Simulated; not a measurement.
The input:

```
crystal:
  lattice:
    - [3.32024, 0.0, 0.0]
    - [0.0, 3.977683, 0.0]
    - [0.0, 0.0, 31.457305]
  atoms:
    - { symbol: Cu, position: [0.0, 0.5, 0.27870025] }
    - { symbol: Cu, position: [0.5, 0.0, 0.29350425] }
    - { symbol: Te, position: [0.0, 0.0, 0.22506475] }
    - { symbol: Te, position: [0.5, 0.5, 0.34713975] }
  periodic: [true, true, false]
basis:
  ecutwfc: 420
kpoints:
  mp_grid: { grid: [14, 12, 1] }
  band_path:
    path:
      - [0.0, 0.0, 0.0]
      - [0.5, 0.0, 0.0]
      - [0.5, 0.5, 0.0]
      - [0.0, 0.5, 0.0]
      - [0.0, 0.0, 0.0]
    npoints: 14
hamiltonian:
  xc: pbe
scf:
  occupations: { method: gaussian, width: 0.1 }
  n_extra_bands: 10
output:
  forces: true
  stress: true
  eigenvalues: true
  populations: true
  dos: { projected: true, de: 0.02, nscf_kmesh: { grid: [17, 15, 1] } }
  bader: true
  write_density: true
  write_potential: true
  elf: true
  volumetric_format: npy
```

Command:
```bash
dft run input.yaml --threads 1 --pin off --max-ram 3072MiB --backend cpu --events-out ev --progress --plain --runs-dir out
```

Predict the main features of the band structure and density of states. The path is Γ–X–S–Y–Γ.

A metal: 3 bands cross the Fermi level along this path. Bands cross the Fermi level on every line of the path. At X the nearest levels lie 0.96 eV below and 0.74 eV above the Fermi level. The density of states at the Fermi level is about 1.5 per eV and cell (mean within 0.25 eV), or 0.38 per atom.

The structure is an invented one, so it need not be a known or stable phase.

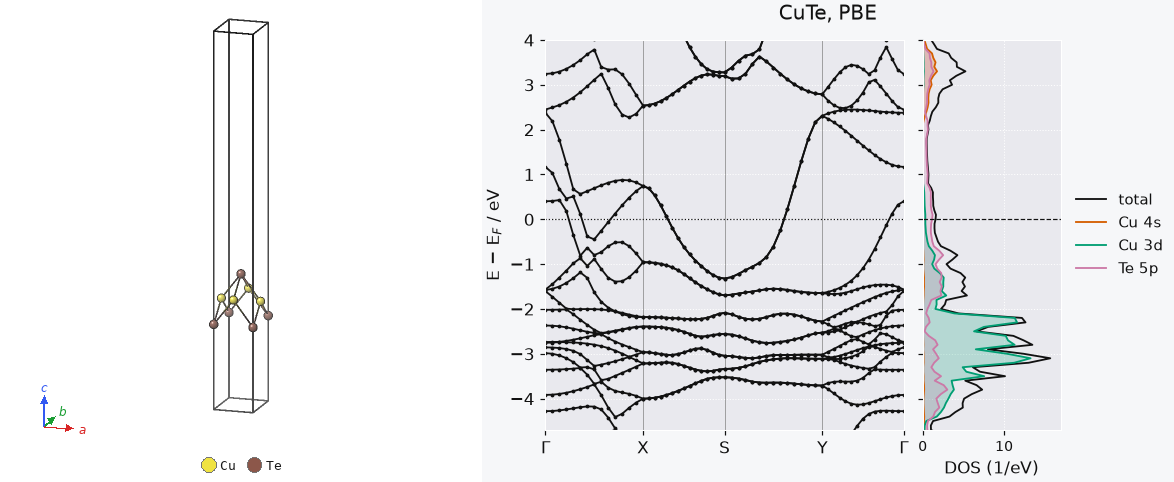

Band structure and density of states, beside the structure. Energies are counted from the Fermi level. The partial curves are projected on Löwdin-orthogonalised atomic shells.

Timing: the PBE single point behind this (4 atoms in its input) took 4.6 min on one thread of Arm Neoverse V2, with a peak memory of 1.3 GiB. The host was shared, so the time is rough. The program was a development build.
